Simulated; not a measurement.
## Electronic structure of PbF2 in real space

Input file:

```
crystal:
  lattice:
    - [2.22253801, 0.0, 0.0]
    - [-1.11126901, 1.92477438, 0.0]
    - [0.0, 0.0, 12.09964879]
  atoms:
    - { symbol: Pb, position: [0.0, 0.0, 0.0] }
    - { symbol: F, position: [0.33333333, 0.66666667, 0.08949298] }
    - { symbol: F, position: [0.33333333, 0.66666667, 0.91050702] }
kpoints:
  mp_grid: { grid: [9, 9, 2] }
hamiltonian:
  xc: pbesol
scf:
  occupations: { method: fermi_dirac, width: 0.03 }
relax:
  f_tol: 0.01
  cell: {}
  max_steps: 120
output:
  write_density: true
  write_potential: true
  elf: true
  volumetric_format: npy
```

Command:

```sh
dft run input.yaml --threads 2 --pin off --max-ram 2211MiB --backend cpu --events-out ev --progress --plain --runs-dir out
```

Below, planes, directions and counts refer to the conventional cell (a = 3.68 Å, b = 3.68 Å, c = 6.37 Å, α = 90.00°, β = 90.00°, γ = 120.00°).

The fields are those of the run's last geometry, not of the input's.

Space group P-6m2; a cell that goes back to a database of computed crystals (as listed there, or changed since), not necessarily the ambient phase; started from the MoS2-187 prototype, which need not be the ambient phase.

The calculation used DFT, PBEsol, plane waves, PAW.

The density is the valence pseudo-density of a PAW calculation; it isn't the true density close to the nuclei.

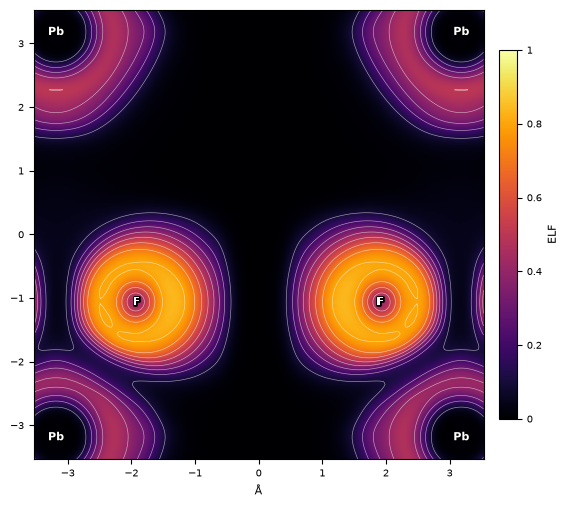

Figure 1. ELF on the (110) plane of the conventional cell.

**Describe what can be read from this map.**

The section cuts through Pb and F sites.
Pb–F (2.47 Å): the ELF is about 0.15 at the midpoint; no shared electron pair shows on this line.
The ELF also peaks beside F, away from the bonds: lone-pair regions.

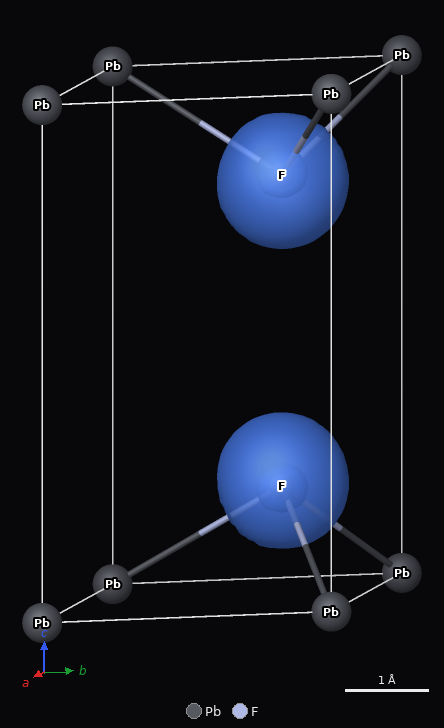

Figure 2. Isosurface of the electron localisation function at 0.7 (blue), seen slightly off an axis. Only the valence region is drawn (cores and ρ < 0.01 e/Å³ removed). Sticks mark near contacts.

**Where are the electrons localised?**

At this value the surface marks out two regions wrapped around F (the valence shell of each), counted in one cell of 3 atoms. Any copies at cell faces, edges or corners count once.

**Does the calculation make it a metal, or give it a gap?**

It is gapped, with a Kohn–Sham gap of 3.5 eV on the k-point mesh (the band edges may lie off the mesh, which would make the gap smaller).

The PBEsol relaxation behind this (3 atoms in its input) needed 75 s of wall time on 2 threads of Intel Xeon Platinum 8375C (Ice Lake), with a peak memory of 0.42 GiB. The host was shared with other jobs. The program was a development build.
